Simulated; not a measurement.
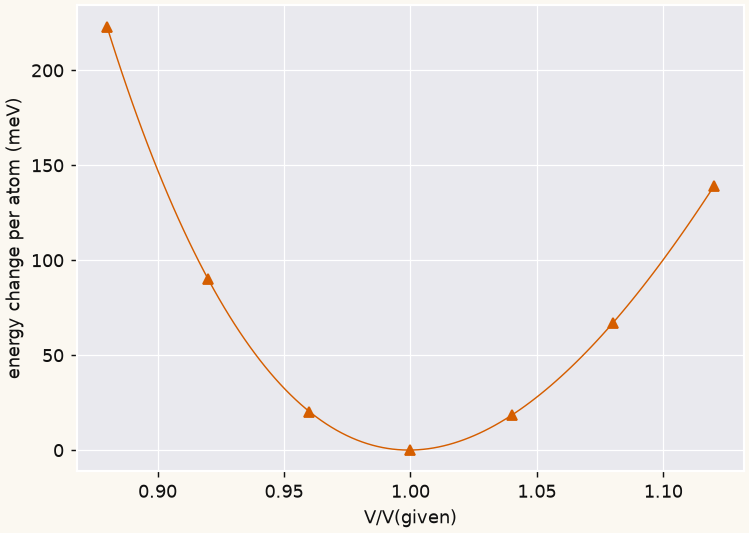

The figure shows the energy change per atom against V/V(given).

Method: plane-wave DFT, scalar-relativistic PAW made under PBE with cores redone for the functional, no dispersion; the given relaxed cell is scaled uniformly, energy at zero smearing counts from the unscaled cell, pressure at the given Fermi-Dirac smearing is positive in compression. Level: r2SCAN, spin-polarised. The state reached is without moments.

For which of these solids was it computed?
A. Ti, P6_3/mmc (No. 194), 17.3 Å³/atom
B. Ir, P6_3/mmc (No. 194), 14.3 Å³/atom
C. Rh, P6_3/mmc (No. 194), 13.7 Å³/atom

Answer. C, Rh: energy change per atom from 0 meV to 223 meV, V0 13.73 Å³/atom, B0 281 GPa. The others give: Ti, energy change per atom from 0 meV to 109 meV, V0 17.3 Å³/atom, B0 117 GPa; Ir, energy change per atom from 0 meV to 307 meV, V0 14.26 Å³/atom, B0 373 GPa.

For Ir, limits of the calculation: search for a lower magnetic state is off.

For Rh, limits of the calculation: search for a lower magnetic state is off.

Timing: 21 timed runs behind this (r2SCAN equation of state; inputs of 2 to 4 atoms) needed 16 s to 5.4 min of wall time each (median 24 s), on 2 to 4 threads of Arm Neoverse V1 or Arm Neoverse V2 (where recorded). Some hosts were shared with other jobs. The program was a development build.
